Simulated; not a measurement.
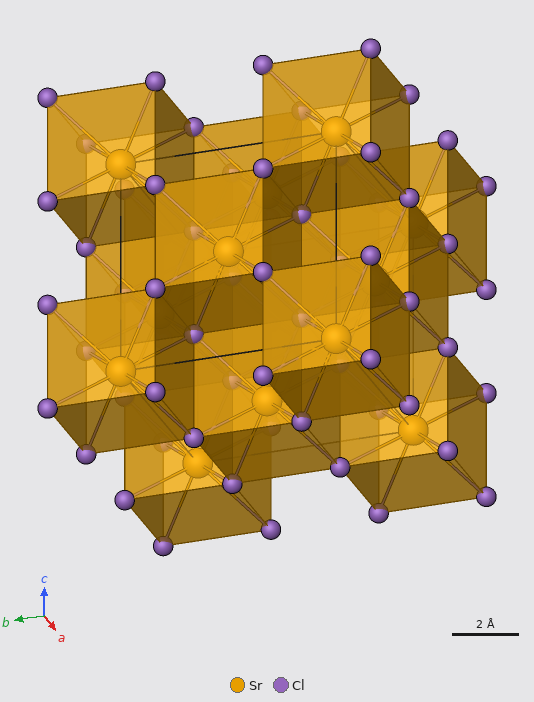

Fig. 1: The structure (polyhedral view of the cell 4 times as large as that of the calculation, set on its symmetry axes, seen at an oblique angle; polyhedra are completed across the faces of the cell).

**Single-point calculation of SrCl₂**

The run: single-point calculation of SrCl₂ (Fm-3m, 3 atoms in the cell). Method and program: DFT, PBEsol, plane waves, PAW, no spin polarisation.

The structure was built on a prototype by a generator. The geometry comes from this level: r2SCAN. It belongs to a series of runs on one base structure; here: drawn settings.

Log
```
Engine: dft, aarch64-unknown-linux-gnu
Pseudopotentials: kind: paw
Pseudopotential: Sr, paw, valence charge 10, recommended cutoff 420 eV (normal), Sr.paw
Pseudopotential: Cl, paw, valence charge 7, recommended cutoff 420 eV (normal), Cl.paw
Functional definition: PBEsol
  exchange = pbesol_x
  correlation = pbesol_c
Crystal: 3 atoms, lattice volume = 85.582 Å³
Basis set: ecut = 420 eV, 1687 PW (Γ)
Bands: 16, of which v1, the nominal top of the filled ones, is band 12 counted from 1 (11 counted from 0)
Symmetry: 48 space group operations
Space group: Fm-3m (ITA 225), of the structure as read, at distance tolerance 4.4e-5 Å
k-points: 29 of 512
Non-local potential: Sr, projectors of the file, l = 0: 3, l = 1: 2, l = 2: 2
Non-local potential: Cl, projectors of the file, l = 0: 2, l = 1: 2, l = 2: 2
PAW form: soft (Blöchl's): semilocal exchange-correlation on the pseudo side does not see the compensation charge
PAW frozen core: Sr, regenerated for the run's functional, and the local potential with it (the file was generated under x = pbe(κ = 0.804, μ = 0.2195149727645171), c = pbe(β = 0.06672455060314922))
PAW frozen core: Cl, regenerated for the run's functional, and the local potential with it (the file was generated under x = pbe(κ = 0.804, μ = 0.2195149727645171), c = pbe(β = 0.06672455060314922))
PAW one-centre angular grid: Sr, 110 points (default); XC on 64 Gauss nodes
PAW one-centre angular grid: Cl, 110 points (default); XC on 64 Gauss nodes
Initial density: superposition of atomic densities (neutral atoms: chi_scale 0, normalization atom), corrected by the library's trained network
Initial wavefunctions: pseudopotential atomic-orbital guess
Functional: x = pbesol(κ = 0.804, μ = 0.12345679012345678), c = pbesol(β = 0.046)
SCF iter   1: F=—  HF=-5621.358312 eV  |F-HF|=—  |Δ(HF+E_count)|=         —  Δρ=3.96e-3  dr2=2.01e-2  ethr=1.77e-3  ⟨swp⟩=6.4  Hψ=2794  notcnv=0  defer=44
preconditioner: auto → none  [insulator: Δε(μ)=5.048 eV  Ē_g=13.889 eV  n_scr=14 (ndim 8)  ℏωp=18.8 eV  f_vac=0.093  ε∞_Penn≈2.8]
SCF iter   2: F=—  HF=-5621.353933 eV  |F-HF|=—  |Δ(HF+E_count)|=   4.38e-3  Δρ=1.19e-3  dr2=7.25e-4  ethr=8.38e-5  ⟨swp⟩=3.0  Hψ=1011  notcnv=0  defer=55
SCF iter   3: F=—  HF=-5621.353946 eV  |F-HF|=—  |Δ(HF+E_count)|=   1.27e-5  Δρ=5.14e-4  dr2=1.18e-4  ethr=3.02e-6  ⟨swp⟩=3.2  Hψ=835  notcnv=0  defer=55
SCF iter   4: F=—  HF=-5621.354015 eV  |F-HF|=—  |Δ(HF+E_count)|=   6.87e-5  Δρ=9.25e-5  dr2=4.57e-6  ethr=4.93e-7  ⟨swp⟩=2.1  Hψ=675  notcnv=0  defer=54
SCF iter   5: F=—  HF=-5621.354026 eV  |F-HF|=—  |Δ(HF+E_count)|=   1.14e-5  Δρ=9.87e-6  dr2=6.01e-8  ethr=1.91e-8  ⟨swp⟩=2.8  Hψ=844  notcnv=0  defer=27
SCF iter   6: F=—  HF=-5621.354024 eV  |F-HF|=—  |Δ(HF+E_count)|=   2.03e-6  Δρ=1.95e-6  dr2=1.95e-9  ethr=2.50e-10  ⟨swp⟩=2.3  Hψ=808  notcnv=0  defer=2
SCF iter   7: F=—  HF=-5621.354024 eV  |F-HF|=—  |Δ(HF+E_count)|=  2.96e-10  Δρ=5.21e-7  dr2=1.39e-10  ethr=8.12e-12  ⟨swp⟩=2.6  Hψ=762  notcnv=0  defer=2
SCF iter   8: F=-5621.354024 eV  HF=-5621.354024 eV  |F-HF|=3.64e-12  |Δ(HF+E_count)|=  1.26e-10  Δρ=2.34e-8  dr2=3.95e-13  ethr=1.00e-12  ⟨swp⟩=6.8  Hψ=2253  notcnv=0
SCF 1 converged in 8 iterations: F = -5621.354024 eV  dr2 = 3.95e-13
  greatest PAW one-centre occupation: 0.986 electrons in one spin orbital (limit 2), on the Sr atom at site 0 (counted from 0), in its partial waves of l = 0
```

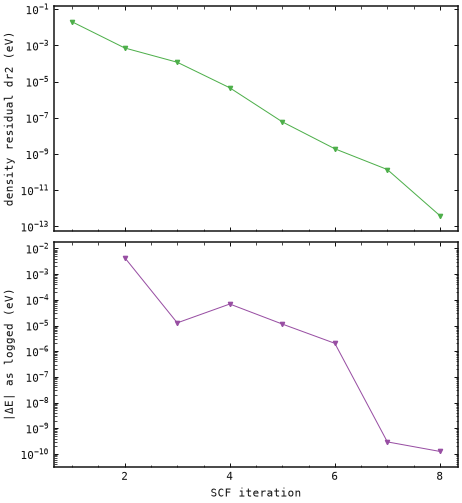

Fig. 2: Convergence of the self-consistent field: density residual dr2 and size of the energy change against the SCF iteration. The residual falls at every step.

```
NSCF: frozen V_eff on 29 k-points
Optics k sum: 0 of 29 k-points
Optics k sum: 2 of 29 k-points
Optics k sum: 3 of 29 k-points
Optics k sum: 5 of 29 k-points
Optics k sum: 6 of 29 k-points
Optics k sum: 8 of 29 k-points
Optics k sum: 9 of 29 k-points
Optics k sum: 11 of 29 k-points
Optics k sum: 12 of 29 k-points
Optics k sum: 14 of 29 k-points
Optics k sum: 15 of 29 k-points
Optics k sum: 16 of 29 k-points
Optics k sum: 18 of 29 k-points
Optics k sum: 19 of 29 k-points
Optics k sum: 21 of 29 k-points
Optics k sum: 22 of 29 k-points
Optics k sum: 24 of 29 k-points
Optics k sum: 25 of 29 k-points
Optics k sum: 27 of 29 k-points
Optics k sum: 28 of 29 k-points
Optics k sum: 29 of 29 k-points
Optics k sum: 0 of 29 k-points
Optics k sum: 2 of 29 k-points
Optics k sum: 3 of 29 k-points
Optics k sum: 5 of 29 k-points
Optics k sum: 6 of 29 k-points
Optics k sum: 8 of 29 k-points
Optics k sum: 9 of 29 k-points
Optics k sum: 11 of 29 k-points
Optics k sum: 12 of 29 k-points
Optics k sum: 14 of 29 k-points
Optics k sum: 15 of 29 k-points
Optics k sum: 16 of 29 k-points
Optics k sum: 18 of 29 k-points
Optics k sum: 19 of 29 k-points
Optics k sum: 21 of 29 k-points
Optics k sum: 22 of 29 k-points
Optics k sum: 24 of 29 k-points
Optics k sum: 25 of 29 k-points
Optics k sum: 27 of 29 k-points
Optics k sum: 28 of 29 k-points
Optics k sum: 29 of 29 k-points
output.optics: what the bands over the 60 summed would add to eps1, eps2 and the energy-loss function is held between a lower and an upper bound (6 Lanczos steps). eps1, eps2 and their loss function (loss_summed_bands) are given on every row as the summed bands alone make them. Along an axis, on a row where the two bounds hold the loss function to about 1 % of the greater of itself and 0.5 % of |1/eps|, its cell (loss_completed) is given, with the completed eps1 and eps2 that it is formed of (a cell that is left empty reads nan in the table and null in the record). The two bounds hold it so along every axis on all 91 rows up to 20.000 eV. Under auto the run first worked up to 25.739 eV and, since the loss function's greatest value, with its upper flank down to half of it, did not stand under that energy, then up to 29.600 eV. The run works to bound the rows up to 29.600 eV and no higher ones: a peak of the loss function over that energy may be left empty with no warning. To have the run work for it, set output.optics.bands.spectra_wanted_up_to to a higher energy. perfect_screening_sum, loss_f_sum_n_eff and, beside carriers, perfect_screening_limit are those of loss_summed_bands: over the bounded function the two sums would run over rows that are not all bounded, and lack what the bands left out lay past the top of the energy grid. Bounded is said of the bands left out alone, which are those that the basis at basis.ecutwfc holds: it says nothing of that cutoff, of the k-point mesh, of what the sum inside its cells errs by (eps2_relative_error), of the factors of all_electron_strengths, nor of how far the SCF is converged. The bands left out are taken at the k-points, and what their mean over the points' cells stands off that by is in neither bound: the run's estimate of it, which the test of a row counts in, is 0.00 % of |eps| at the most among the values given; where the mean stood off by over 0.5 % the points' spread read 0.1 to 3 times that
SCF converged after 8 iterations
Free energy (F): -5621.354024 eV
Harris-Foulkes:  -5621.354024 eV  (|F-HF|=3.64e-12)
Internal energy: -5621.354024 eV  (E = F + TS)
E sigma→0 (E₀):  -5621.354024 eV
Fermi energy:    2.949865 eV
--- Per-component energies (eV) ---
  E_band       = -150.288222
  E_kinetic    = 566.650726
  E_local      = -1186.676876  (includes V_loc(G=0)·N_el)
  E_nonlocal   = 261.024097
  E_hartree    = 325.039816
  E_xc         = -384.166294
  E_vxc        = -404.990984  (∫ρ·V_xc dr)
  E_paw        = -3928.174232  (= ΣΔE_a)
  E_vpaw       = -36.374997  (= ΣTr[D̂ρ^β])
  E_aug_tail   = 0.000186  (compensation charges beyond the density's cutoff)
  E_ewald      = -1275.342658
  E_core_change = 0.291212  (= ΣΔE_core)
  E_smearing   = -0.000000  (= −TS)
  E_closure    = 0.000000  (closes the sum)
  Σ components = -5621.354024   (vs F -5621.354024, Δ=0.00e0)
--- Band table (eV; the first three rows and the last of 29) ---
  k-point 0: bands = ["-29.8243", "-11.8385", "-11.8385", "-11.8385", "-10.3152", "-9.4667", "0.8181", "0.8181", "0.8181", "2.6125", "2.6125", "2.6125", "8.0633", "8.9320", "8.9320", "11.7475"]
  k-point 1: bands = ["-29.8238", "-11.8932", "-11.8406", "-11.8406", "-10.2232", "-9.5008", "0.8760", "0.8760", "0.9264", "2.4205", "2.5248", "2.5248", "8.4207", "9.0581", "9.0581", "11.0435"]
  k-point 2: bands = ["-29.8227", "-12.0040", "-11.8455", "-11.8455", "-10.0363", "-9.5647", "1.0349", "1.0349", "1.1821", "2.0147", "2.3049", "2.3049", "9.1982", "9.3251", "9.3251", "10.5744"]
  k-point 28: bands = ["-29.8201", "-12.0405", "-12.0405", "-11.8723", "-9.6496", "-9.6496", "0.4623", "0.7098", "1.7320", "1.7320", "2.6380", "2.8481", "9.0575", "9.8422", "10.0446", "10.0446"]
```

The run was set up as follows.

Input
```yaml
crystal:
  lattice:
    - [0.0, 3.4977180853, 3.4977180853]
    - [3.4977180853, 0.0, 3.4977180853]
    - [3.4977180853, 3.4977180853, 0.0]
  atoms:
    - { symbol: Sr, position: [0.0, 0.0, 0.0] }
    - { symbol: Cl, position: [0.25, 0.25, 0.25] }
    - { symbol: Cl, position: [0.75, 0.75, 0.75] }
kpoints:
  mp_grid: { grid: [8, 8, 8] }
hamiltonian:
  xc: pbesol
scf:
  occupations: { method: fixed }
output:
  optics:
    e_range: [2, 20]
    de: 0.2
    sigma: 0.4
    scissors: 2.5
    scheme: fermi_dirac
    bands: auto
```

Launch command:
```bash
dft run input.yaml --threads 4 --pin off --max-ram 3686MiB --backend cpu --events-out ev --progress --plain --runs-dir out
```

Summary

- outcome: converged
- space group (tolerance 0.01 Å): Fm-3m (225)
- electrons treated: 24
- free energy: −5621.3540 eV
- Fermi energy: 2.950 eV
- gap on the k-point mesh: 5.11 eV
- hardware: 4 threads of Arm Neoverse V2, 24 GiB of memory available, shared host
- wall time: 7 s (CPU time 26 s)
- peak memory: 0.67 GiB

Notes

Settings noted for this run: drawn settings.
